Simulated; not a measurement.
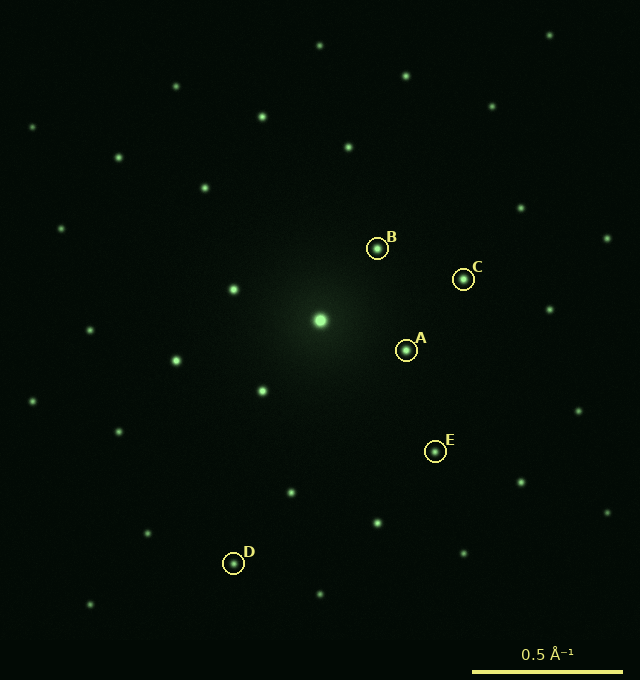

Simulated selected-area electron diffraction pattern (120 kV, kinematic approximation, thin crystal, B = 0.5 Å² for all atoms). The zone axis points towards the electron source and the pattern is seen from the source side.

The sample is Ir, space group Fd-3m (No. 227), a = 5.658 Å. Structure: the end point of a relaxation with DFT, BLYP, plane waves (420 eV) with PAW, scalar-relativistic; the starting structure was generated, so it need not be a known form of this composition.

Spot A is indexed -1 1 -1 and spot B -1 1 1.

Q: Give hkl for C, D, E.

A: C = A + B = -2 2 0 (d = 2.000 Å). D = A − 3B = 2 -2 -4 (d = 1.155 Å). E = 2A − B = -1 1 -3 (d = 1.706 Å).

Q: Which zone axis is this?

A: The cross product of A and B is parallel to [110]; every spot obeys hu + kv + lw = 0.

Timing: the BLYP relaxation behind this (2 atoms in its input) took 6.5 s on 2 threads of Intel Xeon Platinum 8259CL (Skylake/Cascade Lake). The host was shared, so the time is rough. The program was a development build.
